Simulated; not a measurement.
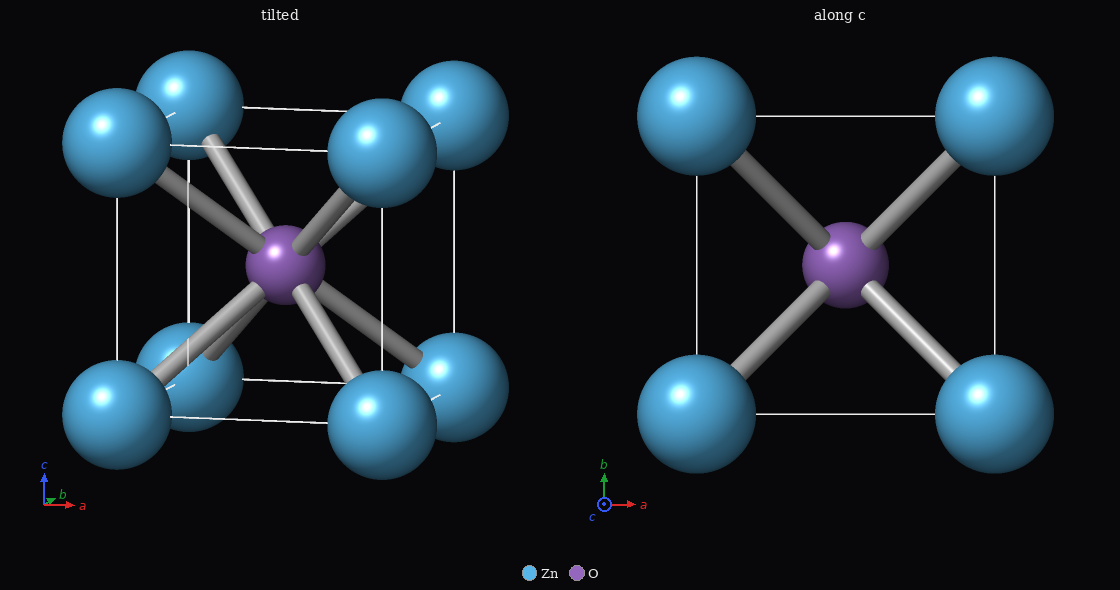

View slightly off an axis and along the c axis, drawn as a ball-and-stick model. The edges of the conventional unit cell are marked. Cell: a = 2.69 Å, b = 2.69 Å, c = 2.69 Å, α = 90.00°, β = 90.00°, γ = 90.00°.

The structure was taken from a structure type filled with these elements by a generator (whether the compound takes this form wasn't checked). Earlier steps of the study may have refined or changed the cell and positions. A calculation with the program used it as input.

Give a description of the structure.

Answer. The structure is one of ZnO. It is primitive cubic, space group Pm-3m (No. 221). In terms of structure types, this is caesium chloride (CsCl, B2) type. It has 2 atoms to the cell (1 Zn, 1 O). Around each Zn lie eight O in a cubic arrangement at about 2.3 Å. O is coordinated by eight Zn in a cubic arrangement at about 2.3 Å. The bonds build a three-dimensional framework.

Run with an electronic-structure code, DFT PBE, scalar-relativistic, plane waves, PAW and these settings: plane-wave cutoff 420 eV, a 20×20×20 k-point mesh, Gaussian smearing of 0.1 eV, no spin polarisation.

Is it conducting or gapped at this level?

Answer. No gap: in this calculation bands cross the Fermi level.

What charge does Bader's analysis assign to each element?

Answer. Zn +1.19 e; O -1.19 e.

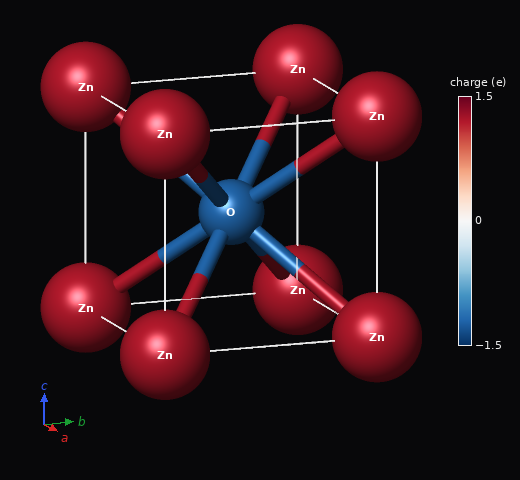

The atoms coloured by those charges. The run's cell of 2 atoms is drawn.

Are forces and stress small enough to call this relaxed?

Answer. Yes. All forces vanish to within 0.01 eV/Å. The pressure is 0.0 GPa, close to zero.

Timing: the PBE single point behind this (2 atoms in its input) took 21 s of wall time on one thread of Intel Xeon Platinum 8488C (Sapphire Rapids), with a peak memory of 0.5 GiB. Launch command: `dft run input.yaml --threads 1 --pin off --max-ram 2048MiB --backend cpu --events-out ev --progress --plain --runs-dir out`. The host was shared, and the program was a development build.
